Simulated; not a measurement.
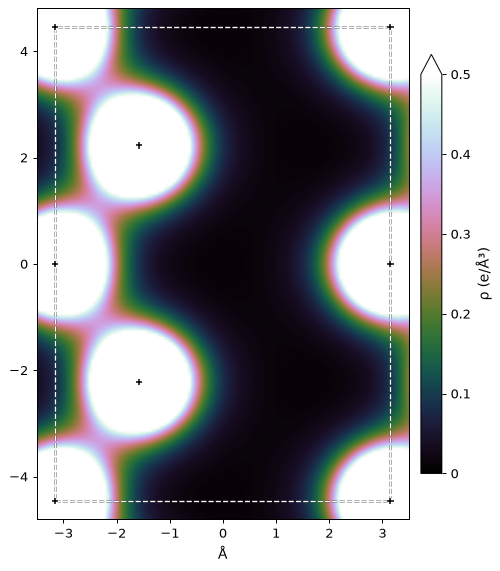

The valence electron density on a plane through atoms (crosses mark nuclei in the plane).

These are results of an electronic-structure code, DFT, r2SCAN, plane waves (500 eV) with PAW, scalar-relativistic, not measurements.

Candidates:
A. Te, a = 3.31 Å, b = 3.31 Å, c = 3.31 Å, α = 90.00°, β = 90.00°, γ = 90.00°. Space group Pm-3m; set up as Te, simple cubic; a generated structure, not necessarily the stable one; changed on purpose from its base cell (volume × 1.12); computed pressure about −5 GPa in this cell.
B. As, a = 6.30 Å, b = 6.30 Å, c = 6.30 Å, α = 90.00°, β = 90.00°, γ = 90.00°. Space group Fd-3m; set up as As, diamond; a generated structure, not necessarily the stable one; changed on purpose from its base cell (volume × 1.12); computed pressure about −5 GPa in this cell.
C. W, a = 2.76 Å, b = 2.76 Å, c = 9.83 Å, α = 90.00°, β = 90.00°, γ = 120.00°. Space group P6₃/mmc; set up as W, dhcp; a generated structure, not necessarily the stable one.

Q: Which candidate gave the map?

A: Candidate B: As on the (110) plane of the conventional cell, which holds As. As–As (2.73 Å): ρ at the midpoint is about 0.35 e/Å³.

Run times: 3 timed runs behind this needed 6.4 to 29 s of wall time each, on one thread of Intel Xeon Platinum 8259CL (Skylake/Cascade Lake). Launch command: `dft run input.yaml --threads 1 --pin off --max-ram 3584MiB --backend cpu --events-out ev --progress --plain --runs-dir out`. The hosts were shared, and the program was a development build.
